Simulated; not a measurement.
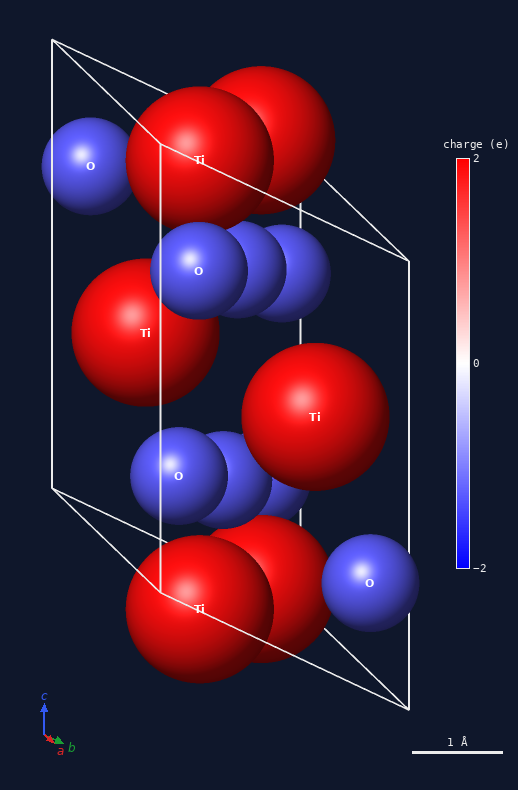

We look at a spheres-only model of the crystal slightly off an axis. The parallelepiped is the simulation cell. The atoms of this Ti₂O₃ cell are coloured by their Bader charge.

Method used: DFT, PAW plane waves, PBEsol. It ran with 420 eV cutoff, a 7×7×7 grid in reciprocal space, Fermi-Dirac smearing of 0.039 eV, no spin polarisation. The pressure of the cell is 51 GPa.

Summarise the charge transfer.

Most positive: Ti; most negative: O. Charges: about Ti +1.9 e; O -1.3 e.

Provenance: a generated cell, made by putting these elements into a known structure type (the compound may or may not exist in this form); not relaxed. It went into a calculation with the program.

At this level of theory the cell isn't at rest (compressed, at 51 GPa), so its distances can differ from those at equilibrium, the more so the softer the solid.

Run time: the run behind this (10 atoms in its input) took 1.9 min (wall time) on one thread (processor not recorded). The program was a development build.
